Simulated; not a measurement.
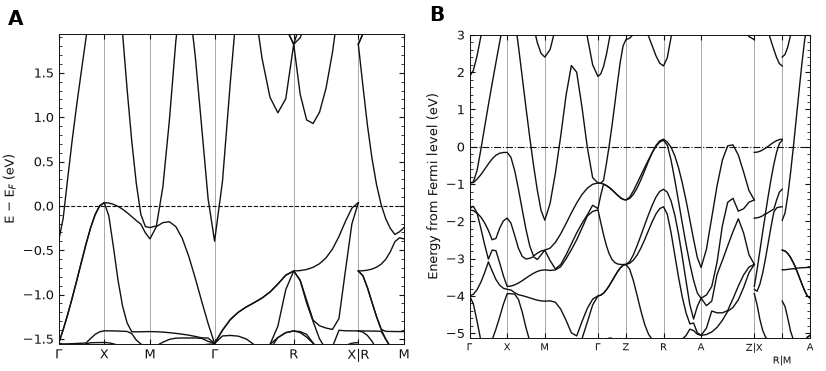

Two computed band structures (energies from the Fermi level, put mid-gap where there is a gap).

Match each plot to its system.
1. ZnSnN$_{2}$, space group P4/mmm (No. 123), 4 atoms in the cell; PBE, the program
2. CuI, space group Pm-3m (No. 221), 2 atoms in the cell, CsCl type; PBE, the program

Answer. A is 2 (CuI: metal, path Γ–X–M–Γ–R–X|R–M); B is 1 (ZnSnN$_{2}$: metal, path Γ–X–M–Γ–Z–R–A–Z|X–R|M–A).

Timing: of two timed runs behind this (PBE band structure; inputs of 2 to 4 atoms), the shorter took 1.9 s of wall time and the longer 3.6 s, on 2 threads (processor not recorded). The program was a development build.
